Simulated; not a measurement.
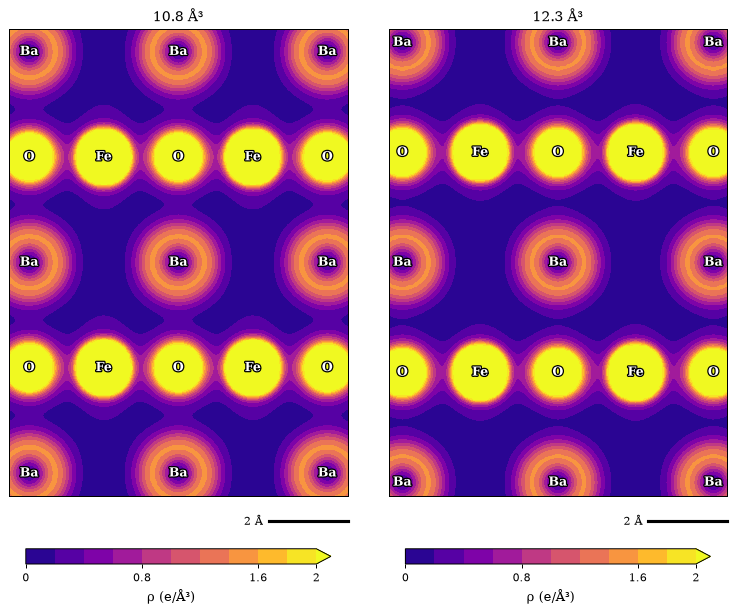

BaFeO$_{3}$. The valence pseudo-density of cells scaled evenly to different volumes (given per atom above each panel), on the (011̄) plane of each (indices in the axes of the cell below), at one length scale and on one colour scale.

A structure generated by program, which may or may not match a known phase; spin-polarised.

The calculation used an electronic-structure code, DFT PBE, scalar-relativistic, plane waves, PAW.

Core electrons are frozen (PAW), and the valence fields are smoothed inside the atomic spheres.

The largest cell:

```
CELL_PARAMETERS angstrom
3.94652 0.00000 0.00000
0.00000 3.94652 0.00000
0.00000 0.00000 3.94652
ATOMIC_POSITIONS crystal
Ba 0.00000 0.00000 0.00000
Fe 0.50000 0.50000 0.50000
O 0.00000 0.50000 0.50000
O 0.50000 0.00000 0.50000
O 0.50000 0.50000 0.00000
```

| volume (Å³/atom) | Fe–O contact in the plane (Å) | ρ at its midpoint (e/Å³) | pressure (GPa) | largest moment (μB) | 
| --- | --- | --- | --- | --- |
| 10.82 | 1.891 | 0.743 | 25.1 | 2.57 | 
| 11.19 | 1.912 | ? | ? | ? | 
| 12.29 | 1.973 | 0.631 | 0.0 | 2.75 | 

Estimate the missing row, and compare with the calculation.

Over the known rows ln ρ falls by 1.99 per Å of Fe–O distance (the line through the two), which gives 0.713 e/Å³ at 1.912 Å; the calculation gives 0.725 e/Å³. For the pressure, a straight line in volume between the neighbouring rows gives 18.8 GPa; the calculation gives 17.1, lower because pressure rises ever faster on compression. For the largest moment, a straight line in volume between the neighbouring rows gives 2.62 μB; the calculation gives 2.61.

Wall-clock times with 5 atoms in the input: PBE single point (2 runs), 9.7 to 11 s each; PBE cell relaxation, 43 s. They ran on one thread of Intel Xeon 6975P-C (Granite Rapids). Launch command: `dft run input.yaml --threads 1 --pin off --max-ram 2560MiB --backend cpu --events-out ev --progress --plain --runs-dir out`. This isn't a like-for-like benchmark. The hosts were shared with other jobs. The program was a development build.
